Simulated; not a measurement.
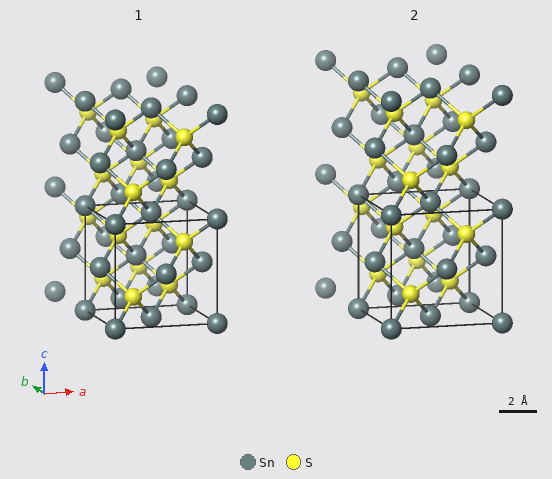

Two geometries of crystalline SnS (built on the BeS-216 type type), drawn at one scale. One is the start of a relaxation, the other its converged end. The picture is a ball-and-stick view of the conventional cell (4 times the calculation's cell), repeated 1 × 2 × 2 with one cell outlined, seen slightly off an axis. Lengths and directions refer to the drawn axes.

Computed with DFT, PBEsol, plane waves, PAW. Set-up: plane-wave cutoff 420 eV; k-point mesh 6 × 6 × 6; occupations fermi dirac; smearing width 0.03 eV; no spin polarisation; cell and atoms relaxed; force threshold 0.01 eV/Å; at most 120 steps.

Q: Which geometry has the lower energy?

A: Structure 2 is the relaxed one. Over 4 accepted moves (5 points after the start) the energy falls by 279 meV per atom. All forces vanish by symmetry, so only the cell relaxes. Pressure: 14.89 GPa at the start and 0.04 GPa at the end. At 1 point the geometry stayed and the basis and grid were re-selected for the new cell (energy shift of 1.8 meV per atom at most each time). The atoms keep their places relative to the cell (all moves are under 0.005 Å). The drawn cell changes as follows: a = b = c 5.890 → 6.414 Å (+8.9 %); the volume changes by +29.1 %. Some distances before and after: S–Sn 2.550 → 2.777 Å. The space group stays F-43m (No. 216).

Time and hardware: the PBEsol relaxation behind this (2 atoms in its input) needed 3.6 s on 2 threads of AMD EPYC 7R13 (Zen 3), with a peak memory of 0.55 GiB. The command was `dft run input.yaml --threads 2 --pin off --max-ram 20275MiB --backend cpu --events-out ev --progress --plain --runs-dir out`. The host was shared, so the time is rough. The program was a development build.
